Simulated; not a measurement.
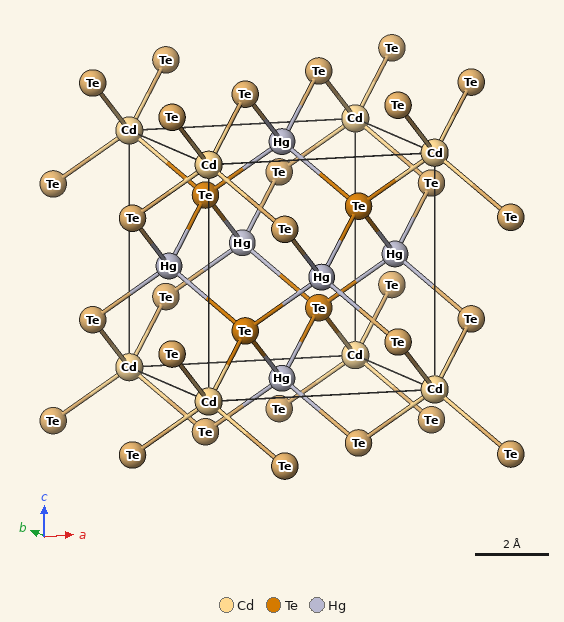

Fig. 1: The starting structure (ball-and-stick view of the cell of the calculation, seen slightly off an axis; neighbours outside the cell are drawn fainter). An atom can appear more than once, as a periodic image. Near neighbours in the periodic cell (some may lie outside the picture): Cd has 4 Te at 2.87 Å; Te has 1 Cd at 2.87 Å and 3 Hg at 2.88 Å; Hg has 4 Te at 2.88 Å.

# Geometry relaxation, with input and output: CdHg$_{3}$Te$_{4}$ (part 1 of 2)

System: CdHg$_{3}$Te$_{4}$ (8 atoms in the cell).
Method: DFT, r2SCAN, plane waves, PAW, no spin polarisation.

The structure was built on a prototype by a generator; it need not be a known phase. The geometry comes from this level: PBE.

### Output
```
Engine: dft, x86_64-unknown-linux-gnu
Pseudopotentials: kind: paw
Pseudopotential: Cd, paw, valence charge 20, recommended cutoff 500 eV (meta_gga), Cd.paw
Pseudopotential: Te, paw, valence charge 16, recommended cutoff 500 eV (meta_gga), Te.paw
Pseudopotential: Hg, paw, valence charge 20, recommended cutoff 500 eV (meta_gga), Hg.paw
Functional definition: r2SCAN
  parameter k0 = 0.174
  parameter k1 = 0.065
  parameter a1 = 4.9479
  exchange = r2scan_x(k0 = k0, k1 = k1, a1 = a1)
  correlation = r2scan_c
Crystal: 8 atoms, lattice volume = 293.196 Å³
Basis set: ecut = 500 eV, 7441 PW (Γ), exchange–correlation on 200×200×200 points (64 copies of the dense FFT grid, shifted against one another)
Bands: 87, of which v1, the nominal top of the filled ones, is band 72 counted from 1 (71 counted from 0)
Symmetry: 24 space group operations
Space group: P-43m (ITA 215), of the structure as read, at distance tolerance 6.6e-5 Å
k-points: 10 of 64 (time reversal used)
Non-local potential: Cd, projectors of the file, l = 0: 3, l = 1: 2, l = 2: 2, l = 3: 1
Non-local potential: Te, projectors of the file, l = 0: 2, l = 1: 2, l = 2: 2, l = 3: 2
Non-local potential: Hg, projectors of the file, l = 0: 3, l = 1: 2, l = 2: 2, l = 3: 1
PAW form: soft (Blöchl's): semilocal exchange-correlation on the pseudo side does not see the compensation charge
PAW frozen core: Cd, regenerated for the run's functional (the file was generated under x = pbe(κ = 0.804, μ = 0.2195149727645171), c = pbe(β = 0.06672455060314922))
PAW frozen core: Te, regenerated for the run's functional (the file was generated under x = pbe(κ = 0.804, μ = 0.2195149727645171), c = pbe(β = 0.06672455060314922))
PAW frozen core: Hg, regenerated for the run's functional (the file was generated under x = pbe(κ = 0.804, μ = 0.2195149727645171), c = pbe(β = 0.06672455060314922))
PAW one-centre angular grid: Cd, 590 points (default); XC on 160 Gauss nodes
PAW one-centre angular grid: Te, 590 points (default); XC on 160 Gauss nodes
PAW one-centre angular grid: Hg, 590 points (default); XC on 160 Gauss nodes
Initial density: superposition of atomic densities (neutral atoms: chi_scale 0, normalization atom), corrected by the library's trained network
Initial wavefunctions: pseudopotential atomic-orbital guess
Functional: x = r2scan, c = r2scan; τ floored in thin density (d = 2e-4 eV/Å³)
SCF iter   1: F=—  HF=-77733.191828 eV  |F-HF|=—  |Δ(HF+E_count)|=         —  Δρ=5.48e-3  dr2=7.11e-2  dr2_τ=5.71e-2  ethr=1.77e-3  ⟨swp⟩=6.4  Hψ=3280  notcnv=0  defer=17
preconditioner: auto → Resta (q_TF=auto, 2.423 Å⁻¹)  ε∞=3.8  [insulator: Δε(μ)=0.982 eV  Ē_g=10.909 eV  σ=0.020 eV  W_gap=0.67  n_scr=80 (ndim 8)  ℏωp=18.4 eV  f_vac=0.205  D(μ)=1.04/eV (n_scr^D=0)  ε∞_Penn≈3.8]
SCF iter   2: F=—  HF=-77733.194790 eV  |F-HF|=—  |Δ(HF+E_count)|=   2.96e-3  Δρ=2.53e-3  dr2=8.54e-3  dr2_τ=2.68e-3  ethr=4.94e-5  ⟨swp⟩=3.0  Hψ=1452  notcnv=0  defer=94
SCF iter   3: F=—  HF=-77733.196826 eV  |F-HF|=—  |Δ(HF+E_count)|=   2.04e-3  Δρ=9.20e-4  dr2=1.25e-3  dr2_τ=7.36e-5  ethr=5.93e-6  ⟨swp⟩=2.5  Hψ=1343  notcnv=0  defer=94
SCF iter   4: F=—  HF=-77733.197523 eV  |F-HF|=—  |Δ(HF+E_count)|=   6.97e-4  Δρ=1.42e-4  dr2=1.05e-4  dr2_τ=6.72e-6  ethr=8.67e-7  ⟨swp⟩=2.0  Hψ=1194  notcnv=0  defer=94
SCF iter   5: F=—  HF=-77733.197597 eV  |F-HF|=—  |Δ(HF+E_count)|=   7.38e-5  Δρ=6.12e-5  dr2=1.59e-5  dr2_τ=5.22e-7  ethr=7.29e-8  ⟨swp⟩=2.0  Hψ=1337  notcnv=0  defer=94
SCF iter   6: F=—  HF=-77733.197104 eV  |F-HF|=—  |Δ(HF+E_count)|=   4.93e-4  Δρ=1.41e-5  dr2=1.05e-6  dr2_τ=2.98e-8  ethr=1.10e-8  ⟨swp⟩=2.0  Hψ=1137  notcnv=0  defer=94
SCF iter   7: F=—  HF=-77733.197105 eV  |F-HF|=—  |Δ(HF+E_count)|=   7.89e-7  Δρ=5.93e-6  dr2=1.09e-7  dr2_τ=4.85e-9  ethr=7.30e-10  ⟨swp⟩=2.0  Hψ=1137  notcnv=0  defer=94
SCF iter   8: F=-77733.197105 eV  HF=-77733.197105 eV  |F-HF|=1.33e-8  |Δ(HF+E_count)|=   4.06e-8  Δρ=3.65e-6  dr2=2.94e-8  dr2_τ=1.48e-9  ethr=6.94e-11  ⟨swp⟩=9.3  Hψ=5373  notcnv=0
SCF 1 converged in 8 iterations: F = -77733.197105 eV  dr2 = 2.94e-8
  greatest PAW one-centre occupation: 1.001 electrons in one spin orbital (limit 2), on the Cd atom at site 0 (counted from 0), in its partial waves of l = 1
relax step   1: F+E_penalty+E_count = -77733.19710462 eV  Δ(F+E_penalty+E_count) = +0.000e0 eV  max|allowed force component| = 1.216e-2 eV/Å  Δτ_max = 0.0000 Å  P = -1.214 GPa  Ω = 293.196 Å³  (8 SCF iters, dr2 threshold 1.00e-7 eV, accepted)
Crystal: 8 atoms, lattice volume = 277.888 Å³
Basis set: ecut = 500 eV, 7075 PW (Γ), exchange–correlation on 200×200×200 points (64 copies of the dense FFT grid, shifted against one another)
Initial density: handed on by an earlier stage of this run
Initial wavefunctions: those handed on with the density
iter 1 solved again at ethr=1.45e-5 eV; its pass at ethr=3.10e-3 eV (dr2=2.09e-2 eV) is discarded
SCF iter   1: F=—  HF=-77732.780472 eV  |F-HF|=—  |Δ(HF+E_count)|=         —  Δρ=2.32e-3  dr2=2.33e-2  dr2_τ=3.54e-1  ethr=1.45e-5  ⟨swp⟩=3.4  Hψ=4146  notcnv=0
preconditioner: auto → Resta (q_TF=auto, 2.445 Å⁻¹)  ε∞=3.9  [insulator: Δε(μ)=0.980 eV  Ē_g=11.099 eV  σ=0.020 eV  W_gap=0.67  n_scr=80 (ndim 8)  ℏωp=18.9 eV  f_vac=0.189  D(μ)=1.04/eV (n_scr^D=0)  ε∞_Penn≈3.9]
SCF iter   2: F=—  HF=-77733.221714 eV  |F-HF|=—  |Δ(HF+E_count)|=   4.41e-1  Δρ=8.61e-4  dr2=3.14e-3  dr2_τ=1.88e-4  ethr=1.45e-5  ⟨swp⟩=4.1  Hψ=1949  notcnv=0
SCF iter   3: F=—  HF=-77733.221573 eV  |F-HF|=—  |Δ(HF+E_count)|=   1.41e-4  Δρ=5.06e-4  dr2=9.32e-4  dr2_τ=4.01e-5  ethr=2.18e-6  ⟨swp⟩=2.0  Hψ=1075  notcnv=0
SCF iter   4: F=—  HF=-77733.221612 eV  |F-HF|=—  |Δ(HF+E_count)|=   3.91e-5  Δρ=1.36e-4  dr2=6.30e-5  dr2_τ=2.22e-6  ethr=6.47e-7  ⟨swp⟩=2.0  Hψ=1227  notcnv=0
SCF iter   5: F=—  HF=-77733.221172 eV  |F-HF|=—  |Δ(HF+E_count)|=   4.40e-4  Δρ=3.69e-5  dr2=6.83e-6  dr2_τ=2.02e-7  ethr=4.38e-8  ⟨swp⟩=2.0  Hψ=1561  notcnv=0
SCF iter   6: F=-77733.221175 eV  HF=-77733.221175 eV  |F-HF|=1.89e-9  |Δ(HF+E_count)|=   2.88e-6  Δρ=1.31e-5  dr2=4.34e-7  dr2_τ=2.86e-8  ethr=5.56e-10  ⟨swp⟩=8.0  Hψ=5805  notcnv=0
SCF 2 converged in 6 iterations: F = -77733.221175 eV  dr2 = 4.34e-7
  greatest PAW one-centre occupation: 1.001 electrons in one spin orbital (limit 2), on the Hg atom at site 6 (counted from 0), in its partial waves of l = 0
relax step   2: F+E_penalty+E_count = -77733.22117505 eV  Δ(F+E_penalty+E_count) = -2.407e-2 eV  max|allowed force component| = 2.159e-2 eV/Å  Δτ_max = 0.0073 Å  P = +0.883 GPa  Ω = 277.888 Å³  energy of the carried Pulay correction = +3.088e-3 eV  (6 SCF iters, dr2 threshold 8.00e-7 eV, accepted)
Crystal: 8 atoms, lattice volume = 284.117 Å³
Basis set: ecut = 500 eV, 7123 PW (Γ), exchange–correlation on 200×200×200 points (64 copies of the dense FFT grid, shifted against one another)
iter 1 solved again at ethr=2.93e-6 eV; its pass at ethr=3.10e-3 eV (dr2=4.21e-3 eV) is discarded
SCF iter   1: F=—  HF=-77733.157356 eV  |F-HF|=—  |Δ(HF+E_count)|=         —  Δρ=1.15e-3  dr2=4.87e-3  dr2_τ=6.34e-2  ethr=2.93e-6  ⟨swp⟩=3.4  Hψ=3925  notcnv=0
preconditioner: auto → Resta (q_TF=auto, 2.436 Å⁻¹)  ε∞=3.9  [insulator: Δε(μ)=1.068 eV  Ē_g=10.971 eV  σ=0.020 eV  W_gap=0.67  n_scr=80 (ndim 8)  ℏωp=18.7 eV  f_vac=0.197  D(μ)=1.05/eV (n_scr^D=0)  ε∞_Penn≈3.9]
SCF iter   2: F=—  HF=-77733.236527 eV  |F-HF|=—  |Δ(HF+E_count)|=   7.92e-2  Δρ=4.50e-4  dr2=8.16e-4  dr2_τ=4.96e-5  ethr=2.93e-6  ⟨swp⟩=3.7  Hψ=1977  notcnv=0
SCF iter   3: F=—  HF=-77733.236407 eV  |F-HF|=—  |Δ(HF+E_count)|=   1.20e-4  Δρ=2.61e-4  dr2=2.70e-4  dr2_τ=8.15e-6  ethr=5.67e-7  ⟨swp⟩=1.7  Hψ=915  notcnv=0
SCF iter   4: F=—  HF=-77733.235940 eV  |F-HF|=—  |Δ(HF+E_count)|=   4.67e-4  Δρ=5.85e-5  dr2=1.14e-5  dr2_τ=7.96e-7  ethr=1.87e-7  ⟨swp⟩=2.0  Hψ=1227  notcnv=0
SCF iter   5: F=—  HF=-77733.235942 eV  |F-HF|=—  |Δ(HF+E_count)|=   1.32e-6  Δρ=1.83e-5  dr2=1.50e-6  dr2_τ=3.72e-8  ethr=7.90e-9  ⟨swp⟩=2.0  Hψ=1561  notcnv=0
SCF iter   6: F=-77733.235942 eV  HF=-77733.235942 eV  |F-HF|=2.04e-8  |Δ(HF+E_count)|=   6.94e-7  Δρ=7.41e-6  dr2=1.45e-7  dr2_τ=1.55e-8  ethr=5.56e-10  ⟨swp⟩=9.7  Hψ=5534  notcnv=0
SCF 3 converged in 6 iterations: F = -77733.235942 eV  dr2 = 1.45e-7
relax step   3: F+E_penalty+E_count = -77733.23594237 eV  Δ(F+E_penalty+E_count) = -1.477e-2 eV  max|allowed force component| = 5.203e-3 eV/Å  Δτ_max = 0.0057 Å  P = -0.053 GPa  Ω = 284.117 Å³  energy of the carried Pulay correction = +1.812e-3 eV  (6 SCF iters, dr2 threshold 8.00e-7 eV, accepted)
Crystal: 8 atoms, lattice volume = 283.761 Å³
iter 1 solved again at ethr=8.27e-9 eV; its pass at ethr=3.10e-3 eV (dr2=1.19e-5 eV) is discarded
SCF iter   1: F=—  HF=-77733.235793 eV  |F-HF|=—  |Δ(HF+E_count)|=         —  Δρ=7.23e-5  dr2=1.84e-5  dr2_τ=2.75e-4  ethr=8.27e-9  ⟨swp⟩=3.2  Hψ=3769  notcnv=0  defer=1
preconditioner: auto → Resta (q_TF=auto, 2.437 Å⁻¹)  ε∞=3.9  [insulator: Δε(μ)=1.038 eV  Ē_g=10.985 eV  σ=0.020 eV  W_gap=0.67  n_scr=80 (ndim 8)  ℏωp=18.7 eV  f_vac=0.194  D(μ)=1.04/eV (n_scr^D=0)  ε∞_Penn≈3.9]
SCF iter   2: F=—  HF=-77733.236096 eV  |F-HF|=—  |Δ(HF+E_count)|=   3.03e-4  Δρ=3.48e-5  dr2=3.36e-6  dr2_τ=1.70e-7  ethr=8.27e-9  ⟨swp⟩=2.9  Hψ=1627  notcnv=0
SCF iter   3: F=—  HF=-77733.236096 eV  |F-HF|=—  |Δ(HF+E_count)|=   1.29e-7  Δρ=1.94e-5  dr2=9.05e-7  dr2_τ=4.33e-8  ethr=2.33e-9  ⟨swp⟩=2.0  Hψ=940  notcnv=0
SCF iter   4: F=—  HF=-77733.236096 eV  |F-HF|=—  |Δ(HF+E_count)|=   1.76e-7  Δρ=4.57e-6  dr2=5.38e-8  dr2_τ=2.72e-9  ethr=6.28e-10  ⟨swp⟩=2.0  Hψ=1222  notcnv=0
SCF iter   5: F=-77733.236096 eV  HF=-77733.236096 eV  |F-HF|=9.17e-10  |Δ(HF+E_count)|=   1.30e-8  Δρ=1.07e-6  dr2=4.38e-9  dr2_τ=1.77e-10  ethr=4.86e-12  ⟨swp⟩=6.0  Hψ=5285  notcnv=0
SCF 4 converged in 5 iterations: F = -77733.236096 eV  dr2 = 4.38e-9
relax step   4: F+E_penalty+E_count = -77733.23609614 eV  Δ(F+E_penalty+E_count) = -1.538e-4 eV  max|allowed force component| = 1.376e-3 eV/Å  Δτ_max = 0.0015 Å  P = -0.002 GPa  Ω = 283.761 Å³  energy of the carried Pulay correction = +1.884e-3 eV  (5 SCF iters, dr2 threshold 7.00e-9 eV, accepted)
Basis set: ecut = 500 eV, 7123 PW (Γ), exchange–correlation on 192×192×192 points (64 copies of the dense FFT grid, shifted against one another)
Initial wavefunctions: pseudopotential atomic-orbital guess (no wavefunctions were taken with the density)
iter 1 solved again at ethr=2.34e-7 eV; its pass at ethr=3.10e-3 eV (dr2=3.36e-4 eV) is discarded
SCF iter   1: F=—  HF=-77733.234106 eV  |F-HF|=—  |Δ(HF+E_count)|=         —  Δρ=5.01e-5  dr2=1.00e-6  dr2_τ=1.04e-5  ethr=2.34e-7  ⟨swp⟩=4.3  Hψ=5852  notcnv=0
preconditioner: auto → Resta (q_TF=auto, 2.437 Å⁻¹)  ε∞=3.9  [insulator: Δε(μ)=1.040 eV  Ē_g=10.984 eV  σ=0.020 eV  W_gap=0.67  n_scr=80 (ndim 8)  ℏωp=18.7 eV  f_vac=0.196  D(μ)=1.04/eV (n_scr^D=0)  ε∞_Penn≈3.9]
SCF iter   2: F=—  HF=-77733.234332 eV  |F-HF|=—  |Δ(HF+E_count)|=   2.25e-4  Δρ=2.54e-5  dr2=2.52e-7  dr2_τ=1.90e-7  ethr=6.97e-10  ⟨swp⟩=2.8  Hψ=1647  notcnv=0
SCF iter   3: F=—  HF=-77733.234332 eV  |F-HF|=—  |Δ(HF+E_count)|=   4.26e-7  Δρ=2.23e-6  dr2=2.72e-9  dr2_τ=3.05e-9  ethr=1.75e-10  ⟨swp⟩=2.0  Hψ=1521  notcnv=0
SCF iter   4: F=—  HF=-77733.234332 eV  |F-HF|=—  |Δ(HF+E_count)|=   6.10e-9  Δρ=3.29e-7  dr2=1.62e-10  dr2_τ=4.29e-11  ethr=1.89e-12  ⟨swp⟩=2.0  Hψ=1561  notcnv=0
SCF iter   5: F=-77733.234332 eV  HF=-77733.234332 eV  |F-HF|=0.00e0  |Δ(HF+E_count)|=  1.75e-10  Δρ=1.22e-7  dr2=3.70e-11  dr2_τ=2.24e-12  ethr=1.00e-12  ⟨swp⟩=8.5  Hψ=4102  notcnv=0
SCF 5 converged in 5 iterations: F = -77733.234332 eV  dr2 = 3.70e-11
relax step   5: F+E_penalty+E_count = -77733.23433208 eV  Δ(F+E_penalty+E_count) = +1.764e-3 eV  max|allowed force component| = 1.383e-3 eV/Å  Δτ_max = 0.0000 Å  P = -0.008 GPa  Ω = 283.761 Å³  stress off target by 7.96e-3 GPa  SCF on the basis re-selected at this cell (its energy is not comparable with the rows above)  (5 SCF iters)
```

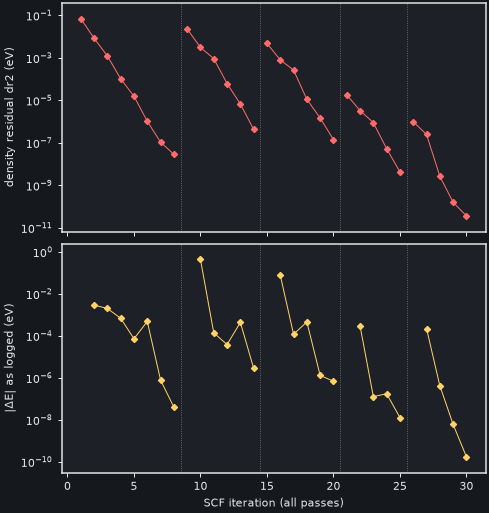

Fig. 2: Convergence of the self-consistent field: density residual dr2 and size of the energy change against the SCF iteration. The dotted lines part the SCF passes of the relaxation: geometry steps, rejected trials and re-solves on a re-selected basis. The 5 passes take 5 to 8 iterations each, 30 in all.

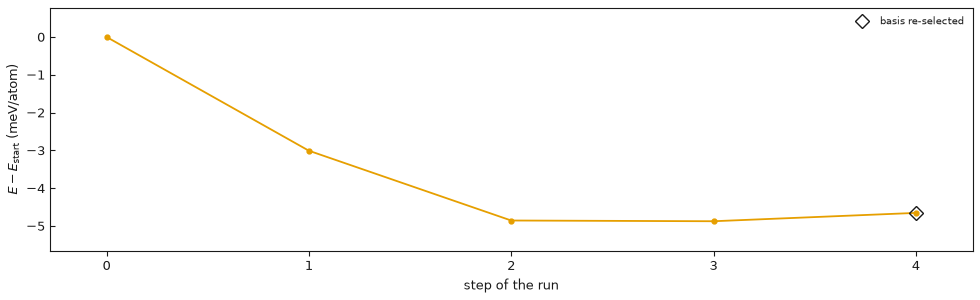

Fig. 3: Progress of the relaxation, step by step (the first geometry is step 0 here and step 1 in the log).

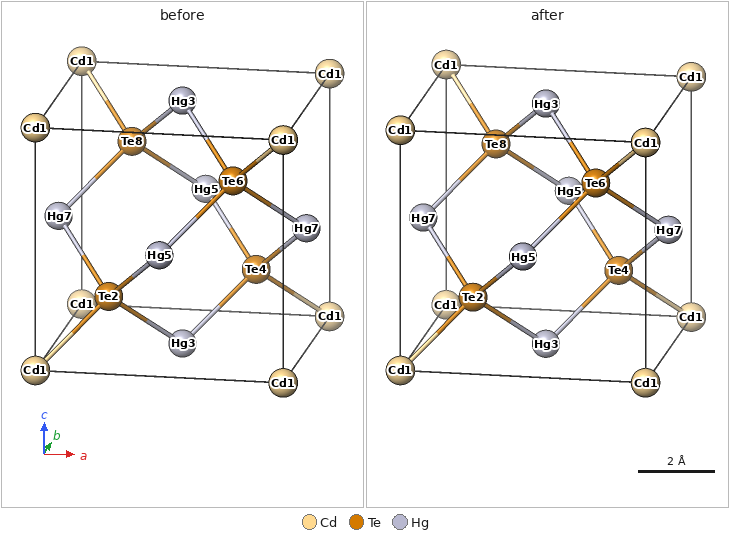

Fig. 4: Before (left) and after (right) the relaxation, at one scale (ball-and-stick view of the cell of the calculation, seen slightly off an axis). Over 3 geometry steps the energy falls by 4.9 meV per atom. Largest force component: 0.012 eV/Å at the start, 0.0014 eV/Å at the end. The pressure goes from −1.21 to −0.01 GPa. The atoms keep their places relative to the cell (all moves are under 0.005 Å). Cell: a = b = c 6.643 → 6.571 Å (−1.1 %). Volume −3.2 %. Distances before and after: Hg3–Te4 2.879 → 2.847 Å, Cd1–Te2 2.869 → 2.841 Å. The space group stays P-43m (No. 215). A last SCF at the same geometry on a re-selected plane-wave basis shifts the energy by +0.2 meV per atom. (Atoms are counted from 1 in the order of the input.)

```
basis re-selected at this cell: Δ(F+E_penalty+E_count) = +1.764e-3 eV, ΔP = -0.006 GPa vs the last step (what re-selecting the basis moved, of the pressure what is left beyond the Pulay correction that the steps carried, after the strain that the cell walked since its last selection, with what the two solves' SCF thresholds leave and, on support functions, any second-order correction that the steps lacked; it is no measure of the basis error at this ecutwfc). The dense FFT grid was sized anew with the basis: this SCF ran on 48×48×48 points, the steps before it on 50×50×50, so part of this shift can come from that change (see relax.cell in the input reference). This SCF's stress stands 7.96e-3 GPa from its target on what of the cell is left free (relax.cell.stress_tol is 5.00e-2 GPa) and its largest allowed force component is 1.38e-3 eV/Å (relax.f_tol is 5.00e-3 eV/Å): within both
SCF converged after 5 iterations
Free energy (F): -77733.234332 eV
Harris-Foulkes:  -77733.234332 eV  (|F-HF|=0.00e0)
Internal energy: -77733.233132 eV  (E = F + TS)
E sigma→0 (E₀):  -77733.233732 eV
Entropy (-TS):   -0.001200 eV (-0.150 meV/atom)
Fermi energy:    7.458426 eV
--- Per-component energies (eV) ---
  E_band       = -3328.181025
  E_kinetic    = 3033.245118
  E_local      = -20253.829569  (includes V_loc(G=0)·N_el)
  E_nonlocal   = -983.560916
  E_hartree    = 9918.808712
  E_xc         = -1250.488773
  E_vxc        = -1558.664482  (∫ρ·V_xc dr)
  E_paw        = -52766.872842  (= ΣΔE_a)
  E_vpaw       = -3508.271014  (= ΣTr[D̂ρ^β])
  E_aug_tail   = 0.000984  (compensation charges beyond the density's cutoff)
  E_vtau       = 105.281728  (kinetic-family band-sum trace: ∫τ·v_τ [+ j·A + Jᵃ·Aᵃ] dr)
  E_ewald      = -15430.663713
  E_core_change = 0.127868  (= ΣΔE_core)
  E_smearing   = -0.001200  (= −TS)
  E_closure    = -0.000000  (closes the sum)
  Σ components = -77733.234332   (vs F -77733.234332, Δ=0.00e0)
--- Forces (eV/Å), atoms counted from 1 ---
  atom   1  Cd     0.00000000     0.00000000     0.00000000
  atom   2  Te    -0.00138281    -0.00138281    -0.00138281
  atom   3  Hg     0.00000000     0.00000000    -0.00000000
  atom   4  Te     0.00138281     0.00138281    -0.00138281
  atom   5  Hg     0.00000000     0.00000000    -0.00000000
  atom   6  Te     0.00138281    -0.00138281     0.00138281
  atom   7  Hg     0.00000000     0.00000000    -0.00000000
  atom   8  Te    -0.00138281     0.00138281     0.00138281
  max |Σ_I F_I| component: 1.11e-16 eV/Å
--- Stress (GPa, compression-positive) ---
       -0.007956       0.000000       0.000000
       -0.000000      -0.007956      -0.000000
        0.000000      -0.000000      -0.007956
  P = ⅓ Tr σ = -0.0080 GPa (-0.080 kbar)
--- Band table (eV; the first three rows and the last of 10) ---
  k-point 0: bands = ["-109.4845", "-109.4845", "-109.4845", "-97.7300", "-57.8808", "-57.8808", "-57.8808", "-57.3307", "-57.3307", "-57.3307", "-57.3307", "-57.3307", "-57.3307", "-57.3278", "-57.3278", "-57.3278", "-29.7949", "-29.7949", "-29.7942", "-29.7942", "-29.7942", "-29.7939", "-29.7939", "-29.7939", "-29.7694", "-29.7689", "-29.7689", "-29.7688", "-29.7688", "-29.7688", "-29.7685", "-29.7685", "-29.7685", "-29.7683", "-29.7683", "-29.7683", "-4.4071", "-3.7395", "-3.7395", "-3.7395", "-1.1283", "-1.1283", "-1.1283", "-1.1216", "-1.1216", "0.2944", "0.2944", "0.2944", "0.4372", "0.5109", "0.5109", "0.5109", "0.5143", "0.5143", "0.7202", "0.7202", "0.7481", "0.9859", "0.9859", "0.9859", "2.2204", "2.2204", "2.8597", "5.3682", "5.3682", "5.3682", "5.4309", "5.4309", "5.4309", "7.3271", "7.4445", "7.4445", "7.4445", "9.5423", "9.5423", "10.2754", "10.3456", "10.3456", "10.3456", "12.2251", "12.2251", "12.2251", "14.4929", "16.0247", "16.0247", "16.2858", "16.7720"]
```

Timing: the r2SCAN relaxation behind this (8 atoms in its input) took 71 s on 2 threads of AMD EPYC 7R13 (Zen 3), with a peak memory of 1.3 GiB. Command: `dft run input.yaml --threads 2 --pin off --max-ram 29491MiB --backend cpu --events-out ev --progress --plain --runs-dir out`. The host was shared, and the program was a development build.
